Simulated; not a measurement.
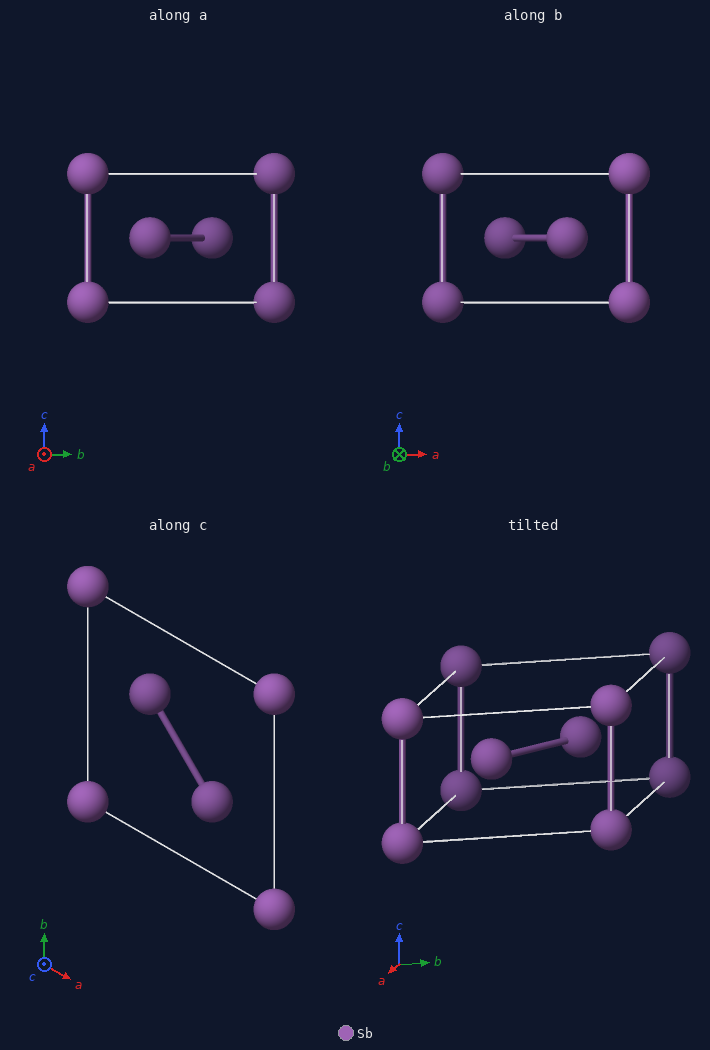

Shown here is a ball-and-stick view of the crystal, taken along the a axis, along the b axis, along the c axis and slightly off an axis. The frame is the conventional unit cell; atoms at its boundary are shown with their periodic copies.

Lattice parameters: a = 5.1227 Å, b = 5.1227 Å, c = 3.0575 Å, α = 90.000°, β = 90.000°, γ = 120.000°.

Put the structure into a CIF in P1 with every atom of the cell.

Answer.
```cif
data_structure
_symmetry_space_group_name_H-M 'P 1'
_symmetry_Int_Tables_number 1
_cell_length_a 5.1227
_cell_length_b 5.1227
_cell_length_c 3.0575
_cell_angle_alpha 90.000
_cell_angle_beta 90.000
_cell_angle_gamma 120.000
_cell_volume 69.49
loop_
_atom_site_label
_atom_site_type_symbol
_atom_site_fract_x
_atom_site_fract_y
_atom_site_fract_z
_atom_site_occupancy
Sb1 Sb 0.0000 0.0000 0.0000 1
Sb2 Sb 0.3333 0.6667 0.5000 1
Sb3 Sb 0.6667 0.3333 0.5000 1
```

The structure comes from a structure type filled with this element by a generator (whether the element takes this form wasn't checked). Earlier steps of the study may have refined or changed the cell and positions. It went into a calculation with the program.

At this level of theory the cell isn't at rest (compressed, at 11 GPa), so its distances can differ from those at equilibrium, the more so the softer the solid.

Run time: the PBEsol equation of state behind this (3 atoms in its input) took 3.4 s of wall time on 2 threads of Intel Xeon Platinum 8375C (Ice Lake). The host was shared with other jobs. The program was a development build.
